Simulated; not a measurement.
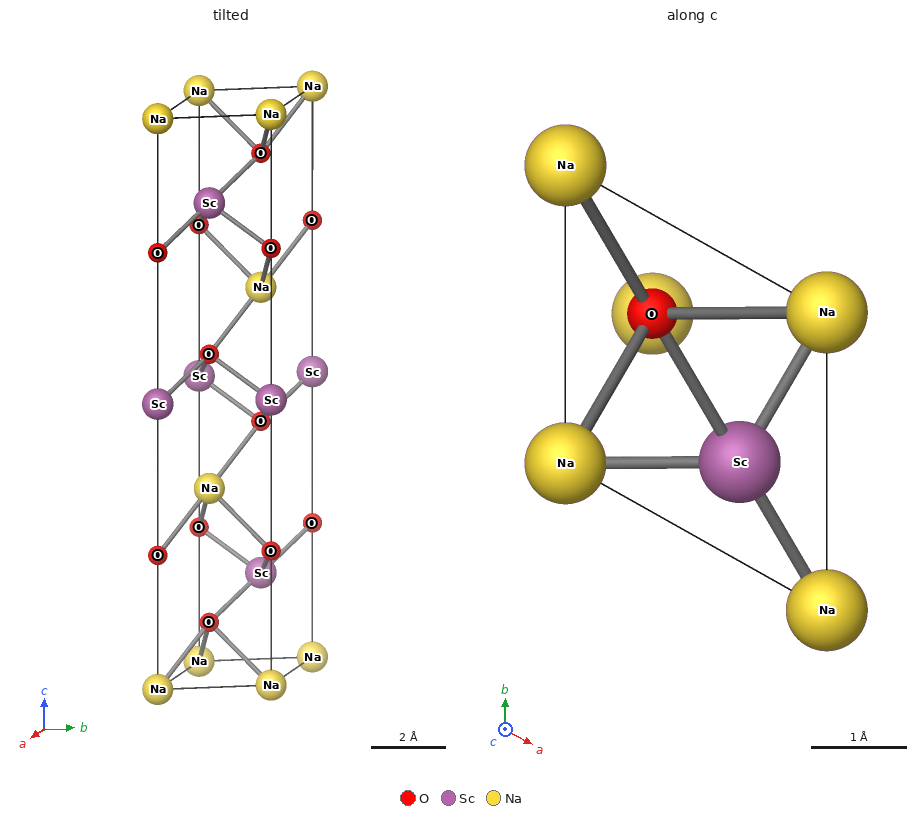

Ball-and-stick representation of a periodic structure, projected slightly off an axis and along the c axis. Thin lines show the drawn cell (a repeat of the simulation cell), with boundary atoms drawn in all their periodic places.

NaScO2, a = 3.156 Å, b = 3.136 Å, c = 16.187 Å, α = 90.00°, β = 90.00°, γ = 119.35°. Strictly the space group is P-1 (No. 2, within 0.01 Å). It is a distorted form of a rhombohedral (trigonal R) structure, space group R-3m (No. 166) within 0.25 Å: α-NaFeO₂ type. The initial geometry was a structure type filled with these elements by a generator (whether the compound takes this form wasn't checked). The cell was then strained or its atoms displaced on purpose. A calculation with the program used it as input.

This one geometry was computed with an electronic-structure code (DFT, plane waves, PAW) at three levels of theory: r2SCAN, HSE06 and PBE. It was relaxed with r2SCAN and then strained.

### Which level gives the highest pressure at this volume, and what does that say about its equilibrium volume?

Highest: PBE (3.4 GPa), which points to the largest equilibrium volume. Lowest, with the smallest volume: r2SCAN (0.0 GPa) and HSE06 (-0.2 GPa). Levels within 0.5 GPa of each other can't be told apart.

### How does the band gap change with the level of theory?

PBE: a gap of 4.03 eV, indirect; r2SCAN: a gap of 4.56 eV, indirect; HSE06: a gap of 5.80 eV, indirect.

### Collect the results in a table.

| level | cutoff (eV) | k-mesh of the run's cell | gap (eV) | pressure (GPa) |
| --- | --- | --- | --- | --- |
| r2SCAN | 500 | 10×10×10 | 4.56 | 0.0 |
| HSE06 | 420 | 6×6×6 | 5.80 | -0.2 |
| PBE | 420 | 10×10×10 | 4.03 | 3.4 |

Gaps are taken on the k-mesh, the band path or extra points of each run.

Wall-clock times with 4 atoms in the input: PBE single point, 9.6 s; r2SCAN single point, 25 s; HSE06 single point, 2.5 min. They ran on 2 threads of Intel Xeon Platinum 8488C (Sapphire Rapids). Launch command: `dft run input.yaml --threads 2 --pin off --max-ram 2211MiB --backend cpu --events-out ev --progress --plain --runs-dir out`. This isn't a like-for-like benchmark. The hosts were shared, and the program was a development build.
